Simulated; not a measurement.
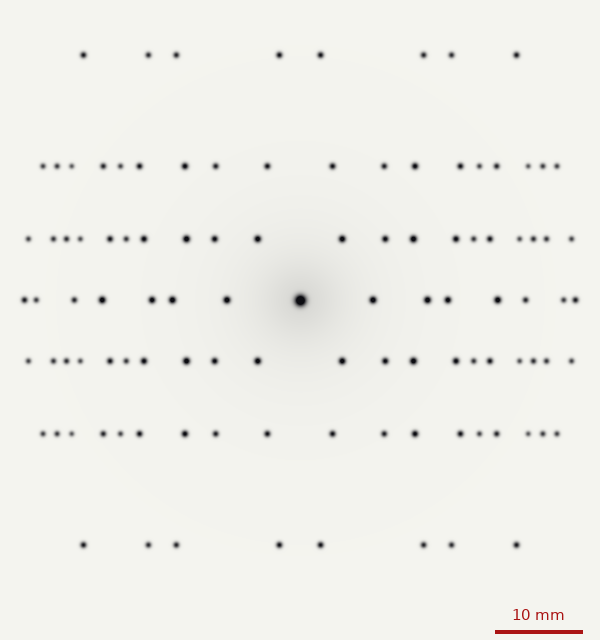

Simulated X-ray rotation photograph: Mo Kα radiation (λ = 0.7107 Å), cylindrical film of radius 30.0 mm unrolled, rotation axis vertical and normal to the beam, kinematic intensities without Lorentz or polarisation factors, the film spanning ±63° about the beam; spots down to d = 0.71 Å.

Measure the layer lines and find the identity period along the axis.

The first layer line lies 7.0 mm from the equator, so tan ν = 0.234, sin ν = 0.228 and the period is λ/sin ν = 3.11 Å. Further lines follow at 15.4, 28.2 mm.

The crystal is Zr, space group Im-3m (No. 229), a = 3.60 Å. Structure: the input geometry of an electronic-structure calculation (not necessarily at equilibrium); the starting structure was generated, so it need not be a known form of this composition.

About which axis was it rotated?

About [111] (or an equivalent direction), whose length in the conventional cell is 6.228 Å; the I centring shortens the period to 1/2 of it.

The PBE single point behind this took 0.51 s of wall time on 2 threads (processor not recorded). The program was a development build.
